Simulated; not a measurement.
Geometry relaxation of Si48C16 (part 1 of 2)

Si48C16 (P1, 64 atoms in the cell), computed with DFT, PBEsol, PAW, plane waves.

The structure was built on a prototype by a generator.

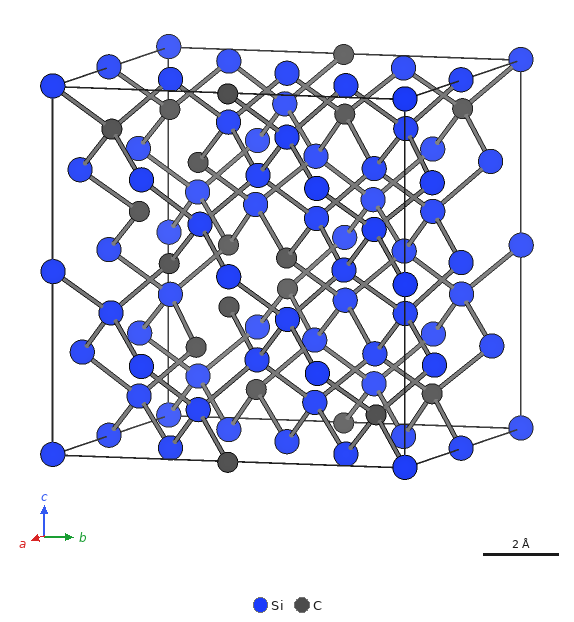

Fig. 1: The structure as given in the input (ball-and-stick view of the cell of the calculation, seen slightly off an axis).

### Results in brief

```tsv
quantity	value
outcome	converged
space group (tolerance 0.01 Å)	P1 (1)
electrons treated	256
free energy	−33756.5389 eV
Fermi energy	8.322 eV
pressure	−0.04 GPa
largest force (length of the vector) at the end	0.025 eV/Å
final cell	a = 9.833 Å, b = 9.833 Å, c = 9.833 Å, α = 90.00°, β = 90.00°, γ = 90.00°
hardware	1 × NVIDIA GB300, 8 threads of Arm Neoverse-V2, shared host
wall time	9.6 s (CPU time 18 s)
peak memory	2 GiB
```

The k-point mesh may be coarse for a cell of this size, so the results may not be converged.

### Input file
```yaml
crystal:
  lattice:
    - [9.926086, 0.000000, 0.000000]
    - [0.000000, 9.926086, 0.000000]
    - [0.000000, 0.000000, 9.926086]
  atoms:
    - { symbol: Si, position: [0.000745, 0.001169, 0.001733] }
    - { symbol: Si, position: [0.999773, 0.001697, 0.497797] }
    - { symbol: Si, position: [0.998673, 0.500044, 0.501191] }
    - { symbol: Si, position: [0.503377, 0.996939, 0.000395] }
    - { symbol: Si, position: [0.499737, 0.995596, 0.503829] }
    - { symbol: Si, position: [0.499599, 0.501249, 0.000249] }
    - { symbol: Si, position: [0.124752, 0.125130, 0.125070] }
    - { symbol: Si, position: [0.124813, 0.123900, 0.624714] }
    - { symbol: Si, position: [0.125658, 0.625194, 0.121856] }
    - { symbol: Si, position: [0.122674, 0.621598, 0.621097] }
    - { symbol: Si, position: [0.622789, 0.121823, 0.123939] }
    - { symbol: Si, position: [0.628028, 0.622466, 0.124800] }
    - { symbol: Si, position: [0.625562, 0.626630, 0.623882] }
    - { symbol: Si, position: [0.250875, 0.254181, 0.997870] }
    - { symbol: Si, position: [0.248731, 0.749490, 0.996552] }
    - { symbol: Si, position: [0.252541, 0.752704, 0.499928] }
    - { symbol: Si, position: [0.747085, 0.251929, 0.001106] }
    - { symbol: Si, position: [0.750408, 0.750967, 0.002085] }
    - { symbol: Si, position: [0.750647, 0.745631, 0.501444] }
    - { symbol: Si, position: [0.377261, 0.371868, 0.626359] }
    - { symbol: Si, position: [0.377235, 0.874883, 0.625403] }
    - { symbol: Si, position: [0.875187, 0.372903, 0.122806] }
    - { symbol: Si, position: [0.875330, 0.378046, 0.626174] }
    - { symbol: Si, position: [0.874836, 0.872317, 0.629409] }
    - { symbol: Si, position: [0.248840, 0.000275, 0.250715] }
    - { symbol: Si, position: [0.248545, 0.996656, 0.751441] }
    - { symbol: Si, position: [0.255463, 0.499488, 0.249770] }
    - { symbol: Si, position: [0.249987, 0.501093, 0.748278] }
    - { symbol: Si, position: [0.748317, 0.001863, 0.252281] }
    - { symbol: Si, position: [0.751053, 0.996574, 0.747411] }
    - { symbol: Si, position: [0.749339, 0.498368, 0.248911] }
    - { symbol: Si, position: [0.749247, 0.501302, 0.749686] }
    - { symbol: Si, position: [0.377088, 0.129676, 0.374002] }
    - { symbol: Si, position: [0.373827, 0.625135, 0.375021] }
    - { symbol: Si, position: [0.872873, 0.124451, 0.376360] }
    - { symbol: Si, position: [0.873903, 0.625669, 0.376438] }
    - { symbol: Si, position: [0.872568, 0.623889, 0.870945] }
    - { symbol: Si, position: [0.000703, 0.252833, 0.249263] }
    - { symbol: Si, position: [0.997552, 0.252032, 0.755365] }
    - { symbol: Si, position: [0.996813, 0.751253, 0.247360] }
    - { symbol: Si, position: [0.999581, 0.750279, 0.749748] }
    - { symbol: Si, position: [0.501006, 0.751126, 0.247708] }
    - { symbol: Si, position: [0.502358, 0.749732, 0.750417] }
    - { symbol: Si, position: [0.128369, 0.372628, 0.872974] }
    - { symbol: Si, position: [0.124611, 0.873420, 0.373916] }
    - { symbol: Si, position: [0.623571, 0.375890, 0.876350] }
    - { symbol: Si, position: [0.625420, 0.878465, 0.374828] }
    - { symbol: Si, position: [0.621960, 0.878839, 0.876337] }
    - { symbol: C, position: [0.999628, 0.497649, 0.997568] }
    - { symbol: C, position: [0.500867, 0.500434, 0.498661] }
    - { symbol: C, position: [0.624680, 0.122928, 0.625212] }
    - { symbol: C, position: [0.250499, 0.252978, 0.498712] }
    - { symbol: C, position: [0.755763, 0.251169, 0.502127] }
    - { symbol: C, position: [0.373059, 0.372232, 0.123803] }
    - { symbol: C, position: [0.374167, 0.872257, 0.129908] }
    - { symbol: C, position: [0.874288, 0.877695, 0.126427] }
    - { symbol: C, position: [0.375951, 0.127736, 0.875605] }
    - { symbol: C, position: [0.371606, 0.623080, 0.879931] }
    - { symbol: C, position: [0.871443, 0.126294, 0.875068] }
    - { symbol: C, position: [0.503259, 0.244553, 0.247898] }
    - { symbol: C, position: [0.503310, 0.250236, 0.749762] }
    - { symbol: C, position: [0.127112, 0.379885, 0.371156] }
    - { symbol: C, position: [0.126575, 0.877226, 0.877485] }
    - { symbol: C, position: [0.619048, 0.375827, 0.374302] }
kpoints:
  mp_grid: { grid: [1, 1, 1], shift: [0.5, 0.5, 0.5] }
hamiltonian:
  xc: pbesol
scf:
  occupations: { method: fermi_dirac, width: 0.01 }
relax:
  f_tol: 0.03
  max_steps: 80
  escape_saddle: false
  adjacent_minimum: "off"
  cell: { fix: [shape] }
output:
  forces: true
  eigenvalues: true
  populations: true
```

### Log
```
Pseudopotentials: kind: paw
Functional definition: PBEsol
  exchange = pbesol_x
  correlation = pbesol_c
Crystal: 64 atoms, lattice volume = 977.989 Å³
Basis set: ecut = 420 eV, 19213 PW (Γ), exchange–correlation on 144×144×144 points (8 copies of the dense FFT grid, shifted against one another)
Bands: 192, of which v1, the nominal top of the filled ones, is band 128 counted from 1 (127 counted from 0)
Symmetry: 1 space group operations
Space group: P1 (ITA 1), of the structure as read, at distance tolerance 9.9e-5 Å
k-points: 1
Non-local potential: Si, projectors of the file, l = 0: 2, l = 1: 2, l = 2: 2
Non-local potential: C, projectors of the file, l = 0: 2, l = 1: 2, l = 2: 1
PAW form: soft (Blöchl's): semilocal exchange-correlation on the pseudo side does not see the compensation charge
PAW frozen core: Si, regenerated for the run's functional, and the local potential with it (the file was generated under x = pbe(κ = 0.804, μ = 0.2195149727645171), c = pbe(β = 0.06672455060314922))
PAW frozen core: C, regenerated for the run's functional, and the local potential with it (the file was generated under x = pbe(κ = 0.804, μ = 0.2195149727645171), c = pbe(β = 0.06672455060314922))
PAW one-centre angular grid: Si, 110 points (default); XC on 64 Gauss nodes
PAW one-centre angular grid: C, 110 points (default); XC on 64 Gauss nodes
Initial density: superposition of atomic densities (neutral atoms: chi_scale 0, normalization atom), corrected by the library's trained network
Initial wavefunctions: pseudopotential atomic-orbital guess
Functional: x = pbesol(κ = 0.804, μ = 0.12345679012345678), c = pbesol(β = 0.046)
SCF iter   1: F=—  HF=-33721.429575 eV  |F-HF|=—  |Δ(HF+E_count)|=         —  Δρ=4.54e-3  dr2=4.12e-1  ethr=1.77e-3  ⟨swp⟩=6.0  Hψ=891  notcnv=0  defer=33
preconditioner: auto → Resta (q_TF=auto, 2.182 Å⁻¹)  ε∞=5.9  [insulator: Δε(μ)=1.083 eV  Ē_g=8.604 eV  σ=0.010 eV  W_gap=1.00  n_scr=170 (ndim 8)  ℏωp=19.0 eV  f_vac=0.000  D(μ)=0.00/eV (n_scr^D=0)  ε∞_Penn≈5.9]
SCF iter   2: F=—  HF=-33721.376810 eV  |F-HF|=—  |Δ(HF+E_count)|=   5.28e-2  Δρ=2.07e-3  dr2=8.13e-2  ethr=1.61e-4  ⟨swp⟩=1.0  Hψ=221  notcnv=0  defer=53
SCF iter   3: F=—  HF=-33721.361977 eV  |F-HF|=—  |Δ(HF+E_count)|=   1.48e-2  Δρ=3.91e-4  dr2=1.58e-3  ethr=3.18e-5  ⟨swp⟩=2.0  Hψ=211  notcnv=0  defer=58
SCF iter   4: F=—  HF=-33721.363237 eV  |F-HF|=—  |Δ(HF+E_count)|=   1.26e-3  Δρ=8.80e-5  dr2=1.02e-4  ethr=6.18e-7  ⟨swp⟩=2.0  Hψ=249  notcnv=0  defer=58
SCF iter   5: F=—  HF=-33721.363229 eV  |F-HF|=—  |Δ(HF+E_count)|=   7.84e-6  Δρ=2.20e-5  dr2=6.39e-6  ethr=3.98e-8  ⟨swp⟩=2.0  Hψ=253  notcnv=0  defer=58
SCF iter   6: F=—  HF=-33721.362026 eV  |F-HF|=—  |Δ(HF+E_count)|=   1.20e-3  Δρ=4.57e-6  dr2=2.49e-7  ethr=2.50e-9  ⟨swp⟩=2.0  Hψ=304  notcnv=0  defer=58
SCF iter   7: F=-33721.362026 eV  HF=-33721.362026 eV  |F-HF|=5.89e-10  |Δ(HF+E_count)|=   1.48e-7  Δρ=1.01e-6  dr2=1.52e-8  ethr=3.91e-11  ⟨swp⟩=15.0  Hψ=1310  notcnv=0
SCF 1 converged in 7 iterations: F = -33721.362026 eV  dr2 = 1.52e-8
  greatest PAW one-centre occupation: 0.669 electrons in one spin orbital (limit 2), on the Si atom at site 20 (counted from 0), in its partial waves of l = 0
relax step   1: F+E_penalty+E_count = -33721.36202602 eV  Δ(F+E_penalty+E_count) = +0.000e0 eV  max|allowed force component| = 7.088e0 eV/Å  Δτ_max = 0.0000 Å  P = +8.730 GPa  Ω = 977.989 Å³  fix = [alpha, beta, gamma, b/a, c/a]  reactions: b/a -0.426, c/a +0.457 GPa; alpha +0.811, beta -0.548, gamma +0.631 GPa/rad  (7 SCF iters, dr2 threshold 1.00e-7 eV, accepted)
Crystal: 64 atoms, lattice volume = 992.387 Å³
Basis set: ecut = 420 eV, 19381 PW (Γ), exchange–correlation on 144×144×144 points (8 copies of the dense FFT grid, shifted against one another)
Initial density: handed on by an earlier stage of this run
Initial wavefunctions: those handed on with the density
iter 1 solved again at ethr=1.57e-3 eV; its pass at ethr=3.10e-3 eV (dr2=4.01e0 eV) is discarded
SCF iter   1: F=—  HF=-33742.459217 eV  |F-HF|=—  |Δ(HF+E_count)|=         —  Δρ=1.81e-2  dr2=4.07e0  ethr=1.57e-3  ⟨swp⟩=4.0  Hψ=951  notcnv=0
preconditioner: auto → Resta (q_TF=auto, 2.177 Å⁻¹)  ε∞=5.7  [insulator: Δε(μ)=0.804 eV  Ē_g=8.671 eV  σ=0.010 eV  W_gap=1.00  n_scr=170 (ndim 8)  ℏωp=18.9 eV  f_vac=0.000  D(μ)=0.00/eV (n_scr^D=0)  ε∞_Penn≈5.7]
SCF iter   2: F=—  HF=-33741.740579 eV  |F-HF|=—  |Δ(HF+E_count)|=   7.19e-1  Δρ=8.00e-3  dr2=6.04e-1  ethr=1.57e-3  ⟨swp⟩=2.0  Hψ=227  notcnv=0
SCF iter   3: F=—  HF=-33741.625327 eV  |F-HF|=—  |Δ(HF+E_count)|=   1.15e-1  Δρ=1.49e-3  dr2=1.93e-2  ethr=2.36e-4  ⟨swp⟩=5.0  Hψ=391  notcnv=0
SCF iter   4: F=—  HF=-33741.626470 eV  |F-HF|=—  |Δ(HF+E_count)|=   1.14e-3  Δρ=3.12e-4  dr2=1.26e-3  ethr=7.54e-6  ⟨swp⟩=5.0  Hψ=394  notcnv=0
SCF iter   5: F=—  HF=-33741.626000 eV  |F-HF|=—  |Δ(HF+E_count)|=   4.71e-4  Δρ=7.50e-5  dr2=7.87e-5  ethr=4.93e-7  ⟨swp⟩=2.0  Hψ=320  notcnv=0
SCF iter   6: F=-33741.626020 eV  HF=-33741.626019 eV  |F-HF|=3.62e-7  |Δ(HF+E_count)|=   1.93e-5  Δρ=1.38e-5  dr2=2.37e-6  ethr=2.50e-9  ⟨swp⟩=8.0  Hψ=954  notcnv=0
SCF 2 converged in 6 iterations: F = -33741.626020 eV  dr2 = 2.37e-6
  greatest PAW one-centre occupation: 0.652 electrons in one spin orbital (limit 2), on the Si atom at site 35 (counted from 0), in its partial waves of l = 0
relax step   2: F+E_penalty+E_count = -33741.62601962 eV  Δ(F+E_penalty+E_count) = -2.026e1 eV  max|allowed force component| = 3.353e0 eV/Å  Δτ_max = 0.1947 Å  P = +0.062 GPa  Ω = 992.387 Å³  energy of the carried Pulay correction = -9.238e-3 eV  fix = [alpha, beta, gamma, b/a, c/a]  reactions: b/a +0.019, c/a -0.098 GPa; alpha +0.538, beta -0.277, gamma +0.435 GPa/rad  (6 SCF iters, dr2 threshold
Crystal: 64 atoms, lattice volume = 962.167 Å³
Basis set: ecut = 420 eV, 18853 PW (Γ), exchange–correlation on 144×144×144 points (8 copies of the dense FFT grid, shifted against one another)
iter 1 solved again at ethr=1.67e-3 eV; its pass at ethr=3.10e-3 eV (dr2=4.28e0 eV) is discarded
SCF iter   1: F=—  HF=-33752.303452 eV  |F-HF|=—  |Δ(HF+E_count)|=         —  Δρ=2.00e-2  dr2=4.34e0  ethr=1.67e-3  ⟨swp⟩=3.0  Hψ=956  notcnv=0
preconditioner: auto → Resta (q_TF=auto, 2.188 Å⁻¹)  ε∞=5.6  [insulator: Δε(μ)=0.492 eV  Ē_g=8.922 eV  σ=0.010 eV  W_gap=1.00  n_scr=170 (ndim 8)  ℏωp=19.2 eV  f_vac=0.000  D(μ)=0.00/eV (n_scr^D=0)  ε∞_Penn≈5.6]
relax step   3: F+E_penalty+E_count = -33751.33636460 eV  Δ(F+E_penalty+E_count) = -9.710e0 eV  max|allowed force component| = 1.656e0 eV/Å  Δτ_max = 0.1988 Å  P = +0.291 GPa  Ω = 962.167 Å³  energy of the carried Pulay correction = +1.031e-2 eV  fix = [alpha, beta, gamma, b/a, c/a]  reactions: b/a +0.263, c/a -0.296 GPa; alpha -0.087, beta -0.279, gamma -0.103 GPa/rad  (6 SCF iters, dr2 threshold
Crystal: 64 atoms, lattice volume = 948.187 Å³
Basis set: ecut = 420 eV, 18613 PW (Γ), exchange–correlation on 144×144×144 points (8 copies of the dense FFT grid, shifted against one another)
eigensolver tolerance schedule calibrated: the retry pair's looser diagonalisation under-reported the residual by θ = 0.08 (0.13/decade); ethr = c·dr2/N_el runs at the constant in force after the calibration composes with the one it found (an armed cap, an earlier calibration), c = 5.5e-2
preconditioner: auto → Resta (q_TF=auto, 2.193 Å⁻¹)  ε∞=5.6  [insulator: Δε(μ)=0.213 eV  Ē_g=9.014 eV  σ=0.010 eV  W_gap=1.00  n_scr=170 (ndim 8)  ℏωp=19.3 eV  f_vac=0.000  D(μ)=0.01/eV (n_scr^D=0)  ε∞_Penn≈5.6]
relax step   4: F+E_penalty+E_count = -33754.26054641 eV  Δ(F+E_penalty+E_count) = -2.924e0 eV  max|allowed force component| = 1.015e0 eV/Å  Δτ_max = 0.1950 Å  P = +0.478 GPa  Ω = 948.187 Å³  energy of the carried Pulay correction = +1.956e-2 eV  fix = [alpha, beta, gamma, b/a, c/a]  reactions: b/a +0.209, c/a -0.352 GPa; alpha -0.522, beta +0.033, gamma -0.544 GPa/rad  (6 SCF iters, dr2 threshold
Crystal: 64 atoms, lattice volume = 949.055 Å³
eigensolver tolerance schedule calibrated: the retry pair's looser diagonalisation under-reported the residual by θ = 0.17 (0.23/decade); ethr = c·dr2/N_el runs at the constant in force after the calibration composes with the one it found (an armed cap, an earlier calibration), c = 1.9e-2
preconditioner: auto → Resta (q_TF=auto, 2.193 Å⁻¹)  ε∞=5.6  [insulator: Δε(μ)=0.151 eV  Ē_g=9.005 eV  σ=0.010 eV  W_gap=1.00  n_scr=170 (ndim 8)  ℏωp=19.3 eV  f_vac=0.000  D(μ)=0.21/eV (n_scr^D=0)  ε∞_Penn≈5.6]
relax step   5: F+E_penalty+E_count = -33755.13119861 eV  Δ(F+E_penalty+E_count) = -8.707e-1 eV  max|allowed force component| = 1.029e0 eV/Å  Δτ_max = 0.2000 Å  P = +0.155 GPa  Ω = 949.055 Å³  energy of the carried Pulay correction = +1.898e-2 eV  fix = [alpha, beta, gamma, b/a, c/a]  reactions: b/a -0.157, c/a -0.234 GPa; alpha -0.401, beta +0.662, gamma -0.772 GPa/rad  (6 SCF iters, dr2 threshol
Crystal: 64 atoms, lattice volume = 949.667 Å³
eigensolver tolerance schedule calibrated: the retry pair's looser diagonalisation under-reported the residual by θ = 0.10 (0.16/decade); ethr = c·dr2/N_el runs at the constant in force after the calibration composes with the one it found (an armed cap, an earlier calibration), c = 3.8e-2
preconditioner: auto → Resta (q_TF=auto, 2.193 Å⁻¹)  ε∞=5.6  [insulator: Δε(μ)=0.106 eV  Ē_g=9.017 eV  σ=0.010 eV  W_gap=0.99  n_scr=170 (ndim 8)  ℏωp=19.3 eV  f_vac=0.000  D(μ)=1.94/eV (n_scr^D=0)  ε∞_Penn≈5.6]
relax step   6: F+E_penalty+E_count = -33755.81173291 eV  Δ(F+E_penalty+E_count) = -6.805e-1 eV  max|allowed force component| = 1.172e0 eV/Å  Δτ_max = 0.1950 Å  P = +0.160 GPa  Ω = 949.667 Å³  energy of the carried Pulay correction = +1.858e-2 eV  fix = [alpha, beta, gamma, b/a, c/a]  reactions: b/a -0.519, c/a -0.098 GPa; alpha -0.439, beta +1.142, gamma -0.600 GPa/rad  (6 SCF iters, dr2 threshol
Crystal: 64 atoms, lattice volume = 950.807 Å³
eigensolver tolerance schedule calibrated: the retry pair's looser diagonalisation under-reported the residual by θ = 0.10 (0.11/decade); ethr = c·dr2/N_el runs at the constant in force after the calibration composes with the one it found (an armed cap, an earlier calibration), c = 7.9e-2
preconditioner: auto → Resta (q_TF=auto, 2.192 Å⁻¹)  ε∞=5.6  [insulator: Δε(μ)=0.089 eV  Ē_g=9.014 eV  σ=0.010 eV  W_gap=0.98  n_scr=170 (ndim 8)  ℏωp=19.3 eV  f_vac=0.000  D(μ)=4.48/eV (n_scr^D=18)  ε∞_Penn≈5.6]
relax step   7: F+E_penalty+E_count = -33756.24975837 eV  Δ(F+E_penalty+E_count) = -4.380e-1 eV  max|allowed force component| = 4.036e-1 eV/Å  Δτ_max = 0.2000 Å  P = -0.004 GPa  Ω = 950.807 Å³  energy of the carried Pulay correction = +1.782e-2 eV  fix = [alpha, beta, gamma, b/a, c/a]  reactions: b/a -0.909, c/a +0.155 GPa; alpha -0.561, beta +1.354, gamma -0.499 GPa/rad  (6 SCF iters, dr2 thresho
Crystal: 64 atoms, lattice volume = 951.717 Å³
Basis set: ecut = 420 eV, 18805 PW (Γ), exchange–correlation on 144×144×144 points (8 copies of the dense FFT grid, shifted against one another)
preconditioner: auto → Resta (q_TF=auto, 2.192 Å⁻¹)  ε∞=5.6  [insulator: Δε(μ)=0.191 eV  Ē_g=9.014 eV  σ=0.010 eV  W_gap=1.00  n_scr=170 (ndim 8)  ℏωp=19.3 eV  f_vac=0.000  D(μ)=0.03/eV (n_scr^D=0)  ε∞_Penn≈5.6]
relax step   8: F+E_penalty+E_count = -33756.45606653 eV  Δ(F+E_penalty+E_count) = -2.063e-1 eV  max|allowed force component| = 2.848e-1 eV/Å  Δτ_max = 0.2000 Å  P = -0.022 GPa  Ω = 951.717 Å³  energy of the carried Pulay correction = +1.721e-2 eV  fix = [alpha, beta, gamma, b/a, c/a]  reactions: b/a -1.146, c/a +0.205 GPa; alpha -0.849, beta +1.572, gamma -0.818 GPa/rad  (7 SCF iters, dr2 thresho
Crystal: 64 atoms, lattice volume = 952.468 Å³
preconditioner: auto → Resta (q_TF=auto, 2.192 Å⁻¹)  ε∞=5.6  [insulator: Δε(μ)=0.236 eV  Ē_g=9.007 eV  σ=0.010 eV  W_gap=1.00  n_scr=170 (ndim 8)  ℏωp=19.3 eV  f_vac=0.000  D(μ)=0.00/eV (n_scr^D=0)  ε∞_Penn≈5.6]
relax step   9: F+E_penalty+E_count = -33756.50741166 eV  Δ(F+E_penalty+E_count) = -5.135e-2 eV  max|allowed force component| = 2.890e-1 eV/Å  Δτ_max = 0.1317 Å  P = -0.134 GPa  Ω = 952.468 Å³  energy of the carried Pulay correction = +1.671e-2 eV  fix = [alpha, beta, gamma, b/a, c/a]  reactions: b/a -1.232, c/a +0.123 GPa; alpha -0.751, beta +1.773, gamma -1.007 GPa/rad  (6 SCF iters, dr2 thresho
Crystal: 64 atoms, lattice volume = 951.386 Å³
preconditioner: auto → Resta (q_TF=auto, 2.192 Å⁻¹)  ε∞=5.6  [insulator: Δε(μ)=0.205 eV  Ē_g=9.009 eV  σ=0.010 eV  W_gap=1.00  n_scr=170 (ndim 8)  ℏωp=19.3 eV  f_vac=0.000  D(μ)=0.01/eV (n_scr^D=0)  ε∞_Penn≈5.6]
relax step  10: F+E_penalty+E_count = -33756.50831431 eV  Δ(F+E_penalty+E_count) = -9.027e-4 eV  max|allowed force component| = 3.148e-1 eV/Å  Δτ_max = 0.1584 Å  P = -0.034 GPa  Ω = 951.386 Å³  energy of the carried Pulay correction = +1.743e-2 eV  fix = [alpha, beta, gamma, b/a, c/a]  reactions: b/a -1.314, c/a +0.101 GPa; alpha -0.579, beta +1.632, gamma -0.736 GPa/rad  (6 SCF iters, dr2 thresho
Crystal: 64 atoms, lattice volume = 950.340 Å³
preconditioner: auto → Resta (q_TF=auto, 2.193 Å⁻¹)  ε∞=5.6  [insulator: Δε(μ)=0.215 eV  Ē_g=9.013 eV  σ=0.010 eV  W_gap=1.00  n_scr=170 (ndim 8)  ℏωp=19.3 eV  f_vac=0.000  D(μ)=0.01/eV (n_scr^D=0)  ε∞_Penn≈5.6]
relax step  11: F+E_penalty+E_count = -33756.55993999 eV  Δ(F+E_penalty+E_count) = -5.163e-2 eV  max|allowed force component| = 5.238e-2 eV/Å  Δτ_max = 0.0527 Å  P = +0.064 GPa  Ω = 950.340 Å³  energy of the carried Pulay correction = +1.813e-2 eV  fix = [alpha, beta, gamma, b/a, c/a]  reactions: b/a -1.346, c/a +0.150 GPa; alpha -0.745, beta +1.701, gamma -0.859 GPa/rad  (6 SCF iters, dr2 thresho
Crystal: 64 atoms, lattice volume = 950.839 Å³
SCF iter   1: F=—  HF=-33756.562130 eV  |F-HF|=—  |Δ(HF+E_count)|=         —  Δρ=4.66e-4  dr2=2.09e-3  ethr=7.65e-7  ⟨swp⟩=8.0  Hψ=834  notcnv=0
preconditioner: auto → Resta (q_TF=auto, 2.192 Å⁻¹)  ε∞=5.6  [insulator: Δε(μ)=0.216 eV  Ē_g=9.009 eV  σ=0.010 eV  W_gap=1.00  n_scr=170 (ndim 8)  ℏωp=19.3 eV  f_vac=0.000  D(μ)=0.01/eV (n_scr^D=0)  ε∞_Penn≈5.6]
SCF iter   2: F=—  HF=-33756.560642 eV  |F-HF|=—  |Δ(HF+E_count)|=   1.49e-3  Δρ=2.42e-4  dr2=4.81e-4  ethr=7.65e-7  ⟨swp⟩=1.0  Hψ=192  notcnv=0
SCF iter   3: F=—  HF=-33756.561649 eV  |F-HF|=—  |Δ(HF+E_count)|=   1.01e-3  Δρ=2.66e-5  dr2=5.90e-6  ethr=1.88e-7  ⟨swp⟩=3.0  Hψ=320  notcnv=0
SCF iter   4: F=—  HF=-33756.561163 eV  |F-HF|=—  |Δ(HF+E_count)|=   4.86e-4  Δρ=5.77e-6  dr2=3.20e-7  ethr=2.30e-9  ⟨swp⟩=2.0  Hψ=262  notcnv=0
iter 5 did not close the SCF: its close was put off for the readings that it lacked (scf_convergence_deferred on its scf_iter line)
SCF iter   5: F=-33756.561163 eV  HF=-33756.561163 eV  |F-HF|=2.84e-10  |Δ(HF+E_count)|=   2.98e-8  Δρ=1.30e-6  dr2=1.91e-8  ethr=1.25e-10  ⟨swp⟩=2.0  Hψ=319  notcnv=0
SCF iter   6: F=-33756.561163 eV  HF=-33756.561163 eV  |F-HF|=2.47e-10  |Δ(HF+E_count)|=   4.60e-9  Δρ=3.44e-7  dr2=1.41e-9  ethr=7.48e-12  ⟨swp⟩=8.0  Hψ=787  notcnv=0
SCF 12 converged in 6 iterations: F = -33756.561163 eV  dr2 = 1.41e-9
  greatest PAW one-centre occupation: 0.651 electrons in one spin orbital (limit 2), on the C atom at site 56 (counted from 0), in its partial waves of l = 0
```
